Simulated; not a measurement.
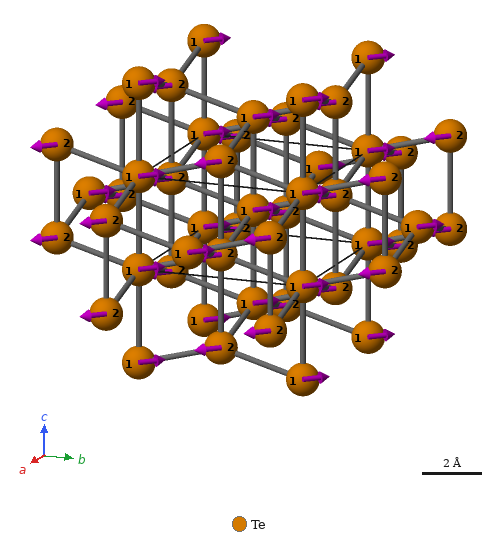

A relaxation of solid Te (a generated structure, set up in I4_1/amd). The starting structure is drawn; purple arrows show the displacements (the part carried along by the change of the cell is left out), at their true length.

Style: ball-and-stick. Shown: the conventional cell (2 times the calculation's cell), slightly off an axis. Lengths and directions refer to the drawn axes.

Phase: beta-Sn type.

Method: DFT, RPBE, plane waves (420 eV) with PAW, scalar-relativistic. Settings: plane-wave cutoff 420 eV; k-point mesh 11 × 11 × 8; occupations fermi dirac; smearing width 0.1 eV; no spin polarisation; cell and atoms relaxed; force threshold 0.01 eV/Å; at most 60 steps.

**What happened in the run?**

The largest moves relative to the cell, 1.01 Å, are those of Te1 and Te2. Te1 goes along [−1 1 0]. The drawn cell changes as follows: a = b 6.053 → 8.537 Å (+41.0 %), c 3.305 → 3.214 Å (−2.7 %), α 90.0° → 101.3°, β 90.0° → 101.3°, γ 90.0° → 97.2°; the volume changes by +83.3 %. Among the contacts that change: Te1–Te2 3.137 → 6.098 Å, Te1–Te2 (another image) 3.137 → 2.945 Å, Te1–Te1 3.305 → 3.214 Å. Bond angles that change, for instance: Te2–Te1–Te2 94.0° → 132.5°, Te1–Te1–Te2 105.3° → 89.4°, Te1–Te1–Te2 74.7° → 90.6°. The space group (tolerance 0.01 Å) goes from I4_1/amd (No. 141) to C2/c (No. 15). After 35 accepted moves (40 points after the start) the energy has fallen by 0.523 eV per cell of the calculation. Largest force component: 0.0028 eV/Å at the start, 0.00064 eV/Å at the end. Pressure: 4.71 GPa at the start and 0.00 GPa at the end. The line search rejected the trial step at point 12 of the run, counted from 0. The SCF was repeated 4 times at an unchanged geometry on a basis and grid sized afresh for the cell, which shifted the energy by 20.3 meV per cell of the calculation at most. The run took 6.5 min on 2 threads of Arm Neoverse V1, on a shared host, peak memory 0.77 GiB.
